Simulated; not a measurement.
System: zincblende AgI, space group F-43m (No. 216), 2 atoms in the primitive cell, relaxed with r2SCAN; unstrained, cubic a = 6.577 Å. The cell is strained along x with the other two lengths held; symmetry fixes the atoms. Points keep the names of the unstrained cell; those that the strain makes unlike carry their directions on the cubic axes x, y, z. PBE, built-in PAW set, no spin polarisation, no spin-orbit coupling, 6×6×6 k mesh, 420 eV cutoff, Fermi-Dirac smearing of 0.02 eV.

At 0 % the lowest conduction levels at the points plotted lie 1.34 eV (Γ), 2.78 eV (L), 3.72 eV (X [100]) and 3.72 eV (X [010]/[001]) above the valence top at Γ.

Question: How does each level move from −2.75 % to +2.5 %?

Answer: Γ stays within 0.03 eV, L rises by 0.04 eV, X [100] rises by 0.25 eV and X [010]/[001] rises by 0.12 eV. Unstrained, the X points are equivalent. At −2.75 % the lowest conduction level is 3.57 eV at X [100] and 3.64 eV at X [010]/[001] above the valence top, a splitting of 0.07 eV, or 27 meV for each 1 % of strain on average. The lowest is the one at Γ, over the whole range, so among these points the gap stays direct.

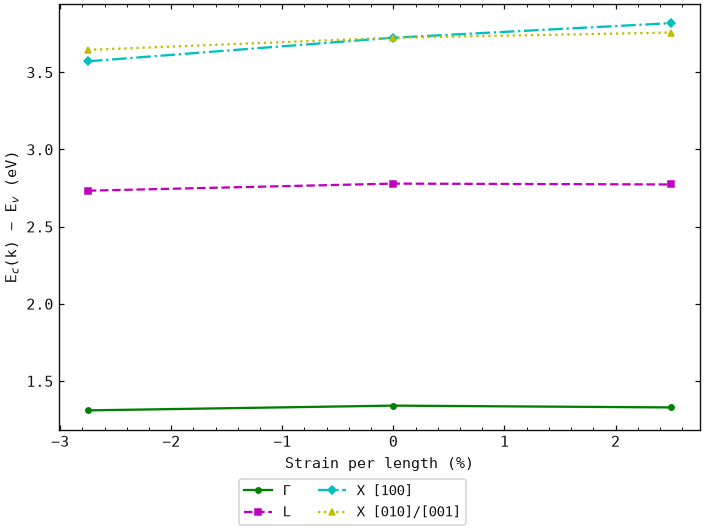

Lowest conduction level at each named k point, counted from the valence-band top at Γ.

| strain | Γ (eV) | L (eV) | X [100] (eV) | X [010]/[001] (eV) |
| --- | --- | --- | --- | --- |
| −2.75 % | 1.31 | 2.73 | 3.57 | 3.64 |
| 0 % | 1.34 | 2.78 | 3.72 | 3.72 |
| +2.5 % | 1.33 | 2.77 | 3.82 | 3.76 |

The strain splits the threefold valence top at Γ, and levels count from its highest part. Spin-orbit coupling is left out, which matters for I. LDA, GGA and most meta-GGA functionals understate gaps.

Cost: 3 timed runs behind this (PBE single point; inputs of 2 atoms) took 2 to 7.4 s of wall time each, on 2 to 4 threads (processor not recorded). The program was a development build.
